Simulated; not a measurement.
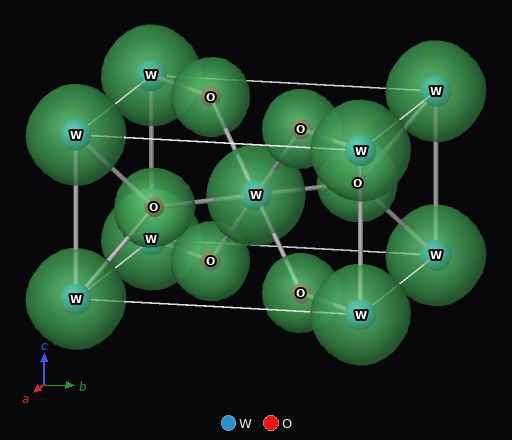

Figure 1: WO2. Isosurface of the valence electron density at 1.5 e/Å³ (green), seen slightly off an axis. Sticks mark near contacts.

Space group P4₂/mnm; computed pressure about 5 GPa in this cell; the program warned that a starting moment wasn't kept; spin-polarised, but the moments vanished.

Computed with DFT, PBE, plane-wave PAW, default files, scalar-relativistic.

Core electrons are frozen (PAW), and the valence fields are smoothed inside the atomic spheres.

> Which contacts does the surface bridge?

At this value the density breaks into separate islands; it holds about 60 % of the electrons treated as valence (semicore included). It bridges none of the near contacts. It is pinched off along the shortest W–O (1.96 Å), W–W (2.79 Å) and W–O (2.05 Å) contacts. On the grid the lowest density along these lines, outside the cores, is 0.91 e/Å³ (W–O, 1.96 Å), 0.39 e/Å³ (W–W, 2.79 Å) and 0.73 e/Å³ (W–O, 2.05 Å).

> Does the calculation make it a metal, or give it a gap?

It has no gap at the Fermi level in this calculation; for some compounds with open d or f shells that is a failure of the functional, or of the magnetic order tried, and not a property.

Run time: the run behind this (6 atoms in its input) took 60 s of wall time on one thread of Intel Xeon 6975P-C (Granite Rapids), with a peak memory of 1 GiB. The command was `dft run input.yaml --threads 1 --pin off --max-ram 3072MiB --backend cpu --events-out ev --progress --plain --runs-dir out`. The host was shared, so the time is rough. The program was a development build.
